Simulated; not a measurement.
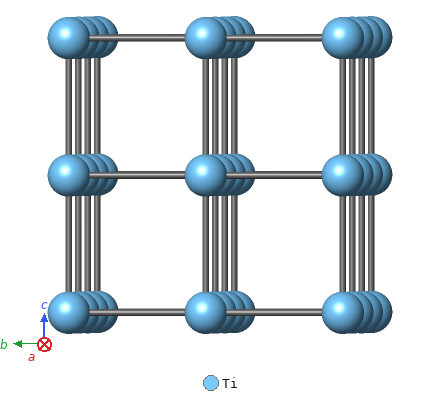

Ti (Pm-3m, No. 221): the input geometry of a calculation; the starting structure was generated, so it need not be a known form of this composition.

Space group Pm-3m (No. 221). a = 2.690 Å, b = 2.690 Å, c = 2.690 Å, α = 90.00°, β = 90.00°, γ = 90.00°
```
atom  site  symmetry       x       y       z
  Ti    1a      m-3m  0.0000  0.0000  0.0000
```

Question: What will a projected-potential map along [001] show? Computed as the sum of neutral-atom potentials (tabulated electron scattering factors, B = 0.5 Å²) projected along the beam and smoothed by 0.25 Å; brighter is more positive. The display is stretched by a gamma of 0.6; percentages refer to the linear signal.

Answer: The columns repeat on a square net with a repeat of 2.69 Å (plane group p4mm). All columns are alike (Ti). The shortest distance between visible columns is 2.69 Å in projection. Along the beam the structure repeats every 2.69 Å (by the cell; the image doesn't show it).

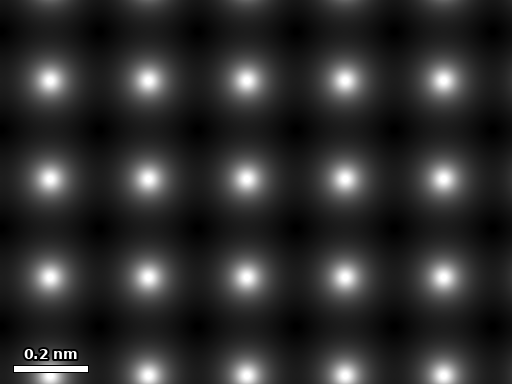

The simulated image.

A run of the calculation behind this took 14 s (wall time) on 2 threads of Intel Xeon Platinum 8259CL (Skylake/Cascade Lake), with a peak memory of 0.46 GiB. The host was shared with other jobs. The program was a development build.
